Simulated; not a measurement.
**Wannier-function calculation, with input and output: KCl**

KCl (P6₃/mmc, 4 atoms in the cell), computed with maximally localised Wannier functions of PBE bands, plane waves, PAW, no spin polarisation.

The structure was built on a prototype by a generator. The geometry comes from this level: r2SCAN. It belongs to a series of runs on one base structure; here: anion s p. Figures and captions count atoms from 1; the log counts them from 0 in places.

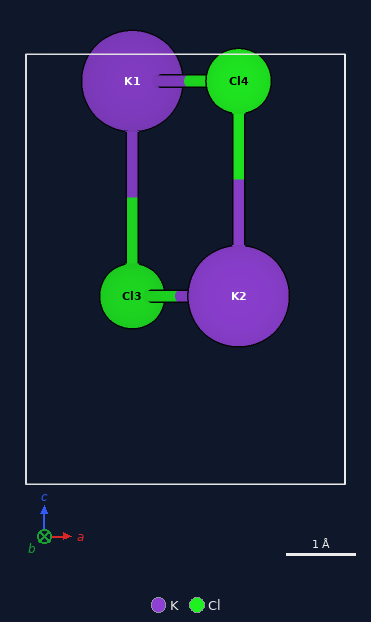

**Figure 1.** The structure (ball-and-stick view of the cell of the calculation, along the b axis; atoms are numbered from 1 in the order of the input). An atom can appear more than once, as a periodic image. Near neighbours in the periodic cell (some may lie outside the picture): K has 5 Cl at 3.09 to 3.12 Å; Cl has 5 K at 3.09 to 3.12 Å.

### Key numbers

| quantity | value |
| --- | --- |
| outcome | converged |
| space group (tolerance 0.01 Å) | P6₃/mmc (194) |
| electrons treated | 32 |
| free energy | −5242.2801 eV |
| total spread of the Wannier functions | 11.070 Å² |
| Fermi energy | −0.462 eV |
| gap on the k-point mesh | 4.77 eV |
| hardware | 4 threads of Arm Neoverse V1, 24 GiB of memory available, shared host |
| wall time | 5 s (CPU time 18 s) |
| peak memory | 0.44 GiB |

### Input file
```yaml
crystal:
  lattice:
    - [5.3438034984, 0.0, 0.0]
    - [-2.6719017492, 4.6278695824, 0.0]
    - [0.0, 0.0, 6.2391671764]
  atoms:
    - { symbol: K, position: [0.3333333333, 0.6666666667, -0.0625] }
    - { symbol: K, position: [0.6666666667, 0.3333333333, 0.4375] }
    - { symbol: Cl, position: [0.3333333333, 0.6666666667, 0.4375] }
    - { symbol: Cl, position: [0.6666666667, 0.3333333333, 0.9375] }
kpoints:
  mp_grid: { grid: [6, 6, 4] }
  band_path:
    path:
      - [[0.0, 0.0, 0.0], [0.5, 9.956307819218e-18, 1.989483370346e-35], [0.3333333333333, 0.3333333333333, 2.498063769557e-36], [0.0, 0.0, 0.0], [8.110369853457e-52, -1.556235173613e-51, 0.5], [0.5, 9.956307819218e-18, 0.5], [0.3333333333333, 0.3333333333333, 0.5], [8.110369853457e-52, -1.556235173613e-51, 0.5]]
      - [[0.5, 9.956307819218e-18, 0.5], [0.5, 9.956307819218e-18, 1.989483370346e-35]]
      - [[0.3333333333333, 0.3333333333333, 0.5], [0.3333333333333, 0.3333333333333, 2.498063769557e-36]]
    npoints: 10
hamiltonian:
  xc: pbe
scf:
  occupations: { method: fixed }
  n_extra_bands: 6
output:
  forces: false
  stress: false
  eigenvalues: true
  wannier:
    kmesh: [6, 6, 4]
    projections: [{ species: Cl, l: s, shell: 3 }, { species: Cl, l: p, shell: 3 }]
    minimise: true
    write_hr: true
    conv_tol: 1.0e-08
    max_iter: 3000
  write_density: true
  write_potential: true
  elf: true
  volumetric_format: npy
```

### File wannier.win
```
! dft wannier90 interface
! projections by site (counted from 0) and shell: 2 3S, 3 3S, 2 3P, 3 3P
! states of the run's bands (counted from 1): 3-4, 11-16
! their least projectability: 0.8032
num_bands = 8
num_wann  = 8
num_iter  = 2000
conv_tol = 1e-8
conv_window = 5
guiding_centres = true
shell_list = 2 1
write_hr = true

begin unit_cell_cart
Ang
        5.343803498373121                      0.0                      0.0
      -2.6719017491865604        4.627869582423278                      0.0
                      0.0                      0.0             6.2391671764
end unit_cell_cart

begin atoms_frac
K         0.3333333333333333       0.6666666666666666                  -0.0625
K         0.6666666666666666       0.3333333333333333                   0.4375
Cl        0.3333333333333333       0.6666666666666666                   0.4375
Cl        0.6666666666666666       0.3333333333333333                   0.9375
end atoms_frac

mp_grid = 6 6 4
```

Launched with:
```bash
dft run input.yaml --threads 4 --pin off --max-ram 3686MiB --backend cpu --events-out ev --progress --plain --runs-dir out
```

### Log
```
scf.n_extra_bands = 6 over 16 filled bands (N_el = 32.0): the run solves 22 bands
Engine: dft, aarch64-unknown-linux-gnu
Pseudopotentials: kind: paw
Pseudopotential: K, paw, valence charge 9, recommended cutoff 420 eV (normal), K.paw
Pseudopotential: Cl, paw, valence charge 7, recommended cutoff 420 eV (normal), Cl.paw
Functional definition: PBE
  parameter kappa = 0.804
  parameter beta = 0.06672455060314922
  exchange = pbe_x(kappa = kappa, mu = beta*pi^2/3)
  correlation = pbe_c(beta = beta)
Crystal: 4 atoms, lattice volume = 154.297 Å³
Basis set: ecut = 420 eV, 3015 PW (Γ)
Bands: 22, of which v1, the nominal top of the filled ones, is band 16 counted from 1 (15 counted from 0)
Symmetry: 24 space group operations
Space group: P63/mmc (ITA 194), of the structure as read, at distance tolerance 5.4e-5 Å
k-points: 21 of 144
Non-local potential: K, projectors of the file, l = 0: 3, l = 1: 2, l = 2: 2
Non-local potential: Cl, projectors of the file, l = 0: 2, l = 1: 2, l = 2: 2
PAW form: soft (Blöchl's): semilocal exchange-correlation on the pseudo side does not see the compensation charge
PAW one-centre angular grid: K, 110 points (default); XC on 64 Gauss nodes
PAW one-centre angular grid: Cl, 110 points (default); XC on 64 Gauss nodes
Initial density: superposition of atomic densities (neutral atoms: chi_scale 0, normalization atom), corrected by the library's trained network
Initial wavefunctions: pseudopotential atomic-orbital guess
Functional: x = pbe(κ = 0.804, μ = 0.2195149727645171), c = pbe(β = 0.06672455060314922)
SCF iter   1: F=—  HF=-5242.280515 eV  |F-HF|=—  |Δ(HF+E_count)|=         —  Δρ=2.48e-4  dr2=1.40e-4  ethr=1.77e-3  ⟨swp⟩=4.9  Hψ=1924  notcnv=0  defer=77
preconditioner: auto → Resta (q_TF=auto, 2.099 Å⁻¹)  ε∞=2.2  [insulator: Δε(μ)=4.761 eV  Ē_g=14.480 eV  n_scr=22 (ndim 8)  ℏωp=15.8 eV  f_vac=0.253  ε∞_Penn≈2.2]
SCF iter   2: F=—  HF=-5242.279946 eV  |F-HF|=—  |Δ(HF+E_count)|=   5.69e-4  Δρ=1.56e-4  dr2=7.14e-5  ethr=4.36e-7  ⟨swp⟩=2.3  Hψ=1022  notcnv=0  defer=84
SCF iter   3: F=—  HF=-5242.280071 eV  |F-HF|=—  |Δ(HF+E_count)|=   1.25e-4  Δρ=1.37e-4  dr2=3.10e-5  ethr=2.23e-7  ⟨swp⟩=2.0  Hψ=803  notcnv=0  defer=83
SCF iter   4: F=—  HF=-5242.280066 eV  |F-HF|=—  |Δ(HF+E_count)|=   4.77e-6  Δρ=6.50e-5  dr2=6.39e-6  ethr=9.68e-8  ⟨swp⟩=2.0  Hψ=588  notcnv=0  defer=84
SCF iter   5: F=—  HF=-5242.280065 eV  |F-HF|=—  |Δ(HF+E_count)|=   1.42e-6  Δρ=9.02e-6  dr2=1.24e-7  ethr=2.00e-8  ⟨swp⟩=2.0  Hψ=717  notcnv=0  defer=84
SCF iter   6: F=-5242.280065 eV  HF=-5242.280065 eV  |F-HF|=8.22e-9  |Δ(HF+E_count)|=   8.27e-8  Δρ=2.93e-6  dr2=1.27e-8  ethr=3.13e-10  ⟨swp⟩=10.7  Hψ=2521  notcnv=0
SCF 1 converged in 6 iterations: F = -5242.280065 eV  dr2 = 1.27e-8
  greatest PAW one-centre occupation: 0.987 electrons in one spin orbital (limit 2), on the K atom at site 1 (counted from 0), in its partial waves of l = 0
```

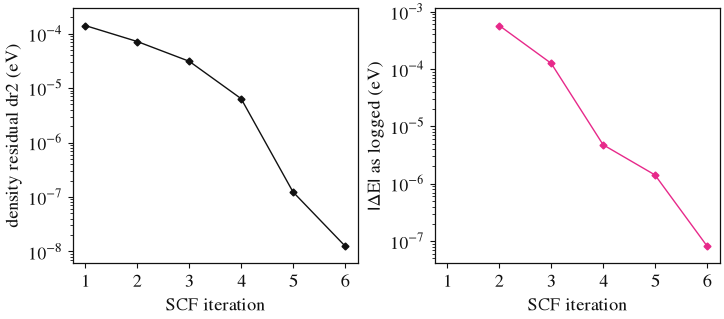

**Figure 2.** Convergence of the self-consistent field: density residual dr2 and size of the energy change against the SCF iteration. The residual falls at every step.

```
NSCF: frozen V_eff on 93 k-points
NSCF: frozen V_eff on 25 k-points
the Wannier pass solved 25 of the 144 points of its mesh, and has the states at the others by symmetry: states obtained by the crystal's operations at points that were solved too leave a residual of 2.58e-13 eV (read by the count's bands and the next), within 5.56e-6 eV
SCF converged after 6 iterations
Free energy (F): -5242.280065 eV
Harris-Foulkes:  -5242.280065 eV  (|F-HF|=8.22e-9)
Internal energy: -5242.280065 eV  (E = F + TS)
E sigma→0 (E₀):  -5242.280065 eV
Fermi energy:    -0.462333 eV
--- Per-component energies (eV) ---
  E_band       = -306.997861
  E_kinetic    = 832.194022
  E_local      = -2021.499165  (includes V_loc(G=0)·N_el)
  E_nonlocal   = 82.115232
  E_hartree    = 713.843232
  E_xc         = -486.295233
  E_vxc        = -575.960790  (∫ρ·V_xc dr)
  E_paw        = -2882.352477  (= ΣΔE_a)
  E_vpaw       = -51.533224  (= ΣTr[D̂ρ^β])
  E_aug_tail   = 0.000173  (compensation charges beyond the density's cutoff)
  E_ewald      = -1480.285849
  E_smearing   = -0.000000  (= −TS)
  E_closure    = -0.000000  (closes the sum)
  Σ components = -5242.280065   (vs F -5242.280065, Δ=0.00e0)
--- Band table (eV; the first three rows and the last of 21) ---
  k-point 0: bands = ["-27.7902", "-27.7778", "-12.5248", "-12.4405", "-11.3683", "-11.3301", "-11.3301", "-11.2825", "-11.2825", "-11.2450", "-1.0089", "-0.8879", "-0.8879", "-0.7406", "-0.7406", "-0.4623", "4.3078", "7.5693", "7.7155", "7.7155", "8.5552", "8.5796"]
  k-point 1: bands = ["-27.7883", "-27.7795", "-12.5723", "-12.5209", "-11.3229", "-11.3229", "-11.2893", "-11.2893", "-11.2550", "-11.1762", "-1.0773", "-0.8751", "-0.8751", "-0.7718", "-0.7718", "-0.7173", "4.6945", "6.7136", "8.0796", "8.0796", "8.7099", "8.7099"]
  k-point 2: bands = ["-27.7839", "-27.7839", "-12.6028", "-12.6028", "-11.3059", "-11.3059", "-11.3059", "-11.3059", "-11.1319", "-11.1319", "-1.0487", "-1.0487", "-0.8326", "-0.8326", "-0.8326", "-0.8326", "5.5800", "5.5800", "8.9457", "8.9457", "8.9457", "8.9457"]
  k-point 20: bands = ["-27.7829", "-27.7829", "-12.7351", "-12.7351", "-11.3230", "-11.3230", "-11.2505", "-11.2505", "-11.0059", "-11.0059", "-1.2774", "-1.2774", "-0.8147", "-0.8147", "-0.7027", "-0.7027", "6.3469", "6.3469", "8.1968", "8.1968", "8.6741", "8.6741"]
Wannier search: line search 1 of at most 3000: gauge-dependent spread (as the search counts it) 2.4090390 Å², largest recent change 1.2e-2 Å² and fall left 6.3e-6 Å² against conv_tol 1.0e-8 Å², 0 stops escaped
```

### File rho_z.tsv
```
# z_ang	rho[e/angstrom^3]
# format = dft-planar-average/11
# lattice	5.343803498	0.000000000	0.000000000
# lattice	-2.671901749	4.627869582	0.000000000
# lattice	0.000000000	0.000000000	6.239167176
# sites	4
# site	19	0.000000000	3.085246388	-0.389947949
# site	19	2.671901749	1.542623194	2.729635640
# site	17	0.000000000	3.085246388	2.729635640
# site	17	2.671901749	1.542623194	5.849219228
0.000000	3.830802e-1
0.138648	2.996962e-1
0.277296	2.120515e-1
0.415944	1.396148e-1
0.554593	8.912147e-2
0.693241	5.727436e-2
0.831889	3.839789e-2
0.970537	2.802723e-2
1.109185	2.355770e-2
1.247833	2.384466e-2
1.386482	2.896347e-2
1.525130	4.021929e-2
1.663778	6.043452e-2
1.802426	9.429833e-2
1.941074	1.474757e-1
2.079722	2.224729e-1
2.218371	3.108326e-1
2.357019	3.920937e-1
2.495667	4.475967e-1
2.634315	4.736966e-1
2.772963	4.773376e-1
2.911611	4.605312e-1
3.050260	4.164962e-1
3.188908	3.433734e-1
3.327556	2.549661e-1
3.466204	1.731787e-1
3.604852	1.117003e-1
3.743500	7.122922e-2
3.882148	4.653845e-2
4.020797	3.235242e-2
4.159445	2.515553e-2
4.298093	2.313024e-2
4.436741	2.574835e-2
4.575389	3.368989e-2
4.714037	4.895674e-2
4.852686	7.530372e-2
4.991334	1.181584e-1
5.129982	1.824315e-1
5.268630	2.660833e-1
5.407278	3.537777e-1
5.545926	4.236922e-1
5.684575	4.639562e-1
5.823223	4.779287e-1
5.961871	4.718183e-1
6.100519	4.423508e-1
```

### File v_z.tsv
```
# z_ang	v_es[eV]	v_tot[eV]
# format = dft-planar-average/11
# xc	pbe
# density_cutoff_ev	1680
# datasets	K=:simpson_from_first_knot:soft	Cl=:simpson_from_first_knot:soft
# lattice	5.343803498	0.000000000	0.000000000
# lattice	-2.671901749	4.627869582	0.000000000
# lattice	0.000000000	0.000000000	6.239167176
# sites	4
# site	19	0.000000000	3.085246388	-0.389947949
# site	19	2.671901749	1.542623194	2.729635640
# site	17	0.000000000	3.085246388	2.729635640
# site	17	2.671901749	1.542623194	5.849219228
0.000000	-1.326277e0	-9.885834e0
0.138648	2.441514e-1	-7.674756e0
0.277296	1.916237e0	-5.273133e0
0.415944	3.332301e0	-3.090140e0
0.554593	4.254570e0	-1.419383e0
0.693241	4.783882e0	-2.246795e-1
0.831889	5.097775e0	7.570983e-1
0.970537	5.275046e0	1.308076e0
1.109185	5.353312e0	1.539570e0
1.247833	5.348322e0	1.522124e0
1.386482	5.258744e0	1.262733e0
1.525130	5.067143e0	6.534740e-1
1.663778	4.731935e0	-3.624520e-1
1.802426	4.165348e0	-1.594637e0
1.941074	3.180613e0	-3.340849e0
2.079722	1.713621e0	-5.567654e0
2.218371	3.567979e-2	-7.971543e0
2.357019	-1.501121e0	-1.012902e1
2.495667	-2.658862e0	-1.176038e1
2.634315	-3.319878e0	-1.270320e1
2.772963	-3.426391e0	-1.284840e1
2.911611	-2.969040e0	-1.220658e1
3.050260	-1.987912e0	-1.080805e1
3.188908	-5.731332e-1	-8.833007e0
3.327556	1.088778e0	-6.467204e0
3.466204	2.678257e0	-4.135997e0
3.604852	3.855841e0	-2.176634e0
3.743500	4.554497e0	-7.894612e-1
3.882148	4.961488e0	3.026874e-1
4.020797	5.200315e0	1.091351e0
4.159445	5.325379e0	1.449429e0
4.298093	5.360710e0	1.566965e0
4.436741	5.314969e0	1.419096e0
4.575389	5.177479e0	1.019967e0
4.714037	4.921287e0	1.754816e-1
4.852686	4.487111e0	-9.384484e-1
4.991334	3.737348e0	-2.390562e0
5.129982	2.496442e0	-4.413161e0
5.268630	8.773849e-1	-6.770039e0
5.407278	-7.686695e-1	-9.107637e0
5.545926	-2.136707e0	-1.101718e1
5.684575	-3.056135e0	-1.233141e1
5.823223	-3.444198e0	-1.287226e1
5.961871	-3.266837e0	-1.262957e1
6.100519	-2.539640e0	-1.158941e1
```

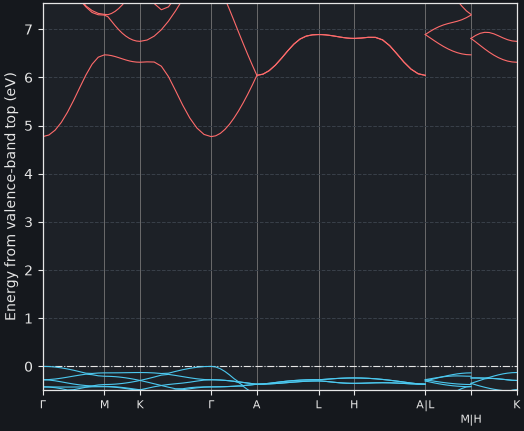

**Figure 3.** Band structure along Γ–M–K–Γ–A–L–H–A|L–M|H–K, with energies from the valence-band top. There is a gap of 4.77 eV on this path, direct, at Γ.

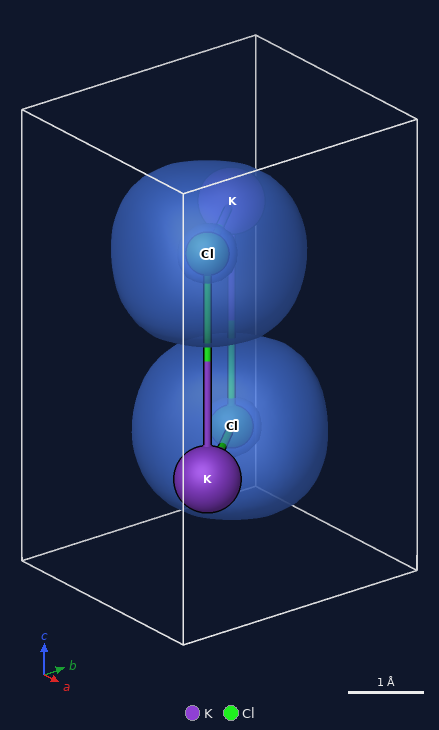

**Figure 4.** Isosurface of the electron localisation function at 0.7 (blue), seen slightly off an axis. Only the valence region is drawn (cores and ρ < 0.01 e/Å³ removed). Sticks mark near contacts. The outline is the cell set on symmetry axes. Along the contacts the grid gives the following. K–Cl (3.09 Å): the ELF peaks at about 0.90 in the valence shell of Cl, 0.8 Å from its nucleus, and drops to about 0.05 between the two atoms, as expected for two separate closed shells. The plotted fields are those of the smooth pseudo-waves, so they aren't physical inside the PAW spheres.

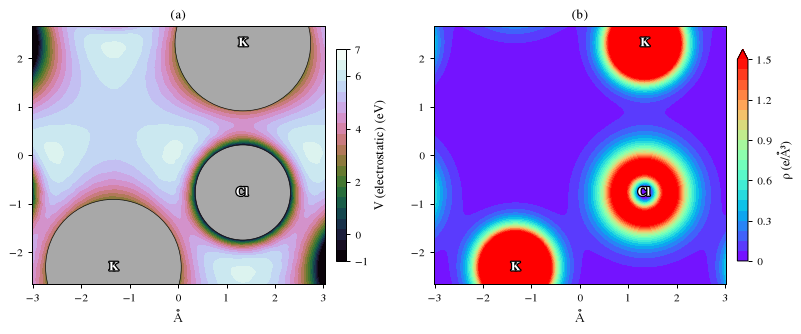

**Figure 5.** (a) electrostatic potential energy of an electron; (b) valence pseudo-density on the (001) plane of the conventional cell. Grey discs, where drawn, cover atomic cores. K–Cl (3.09 Å): ρ at the midpoint is about 0.1 e/Å³. The density dies away to nearly zero in the voids. Outside the cores the potential energy rises away from the atoms and is highest about 1.7 Å from the nearest atoms; outside the discs it spans about 7 eV, and its zero is arbitrary.
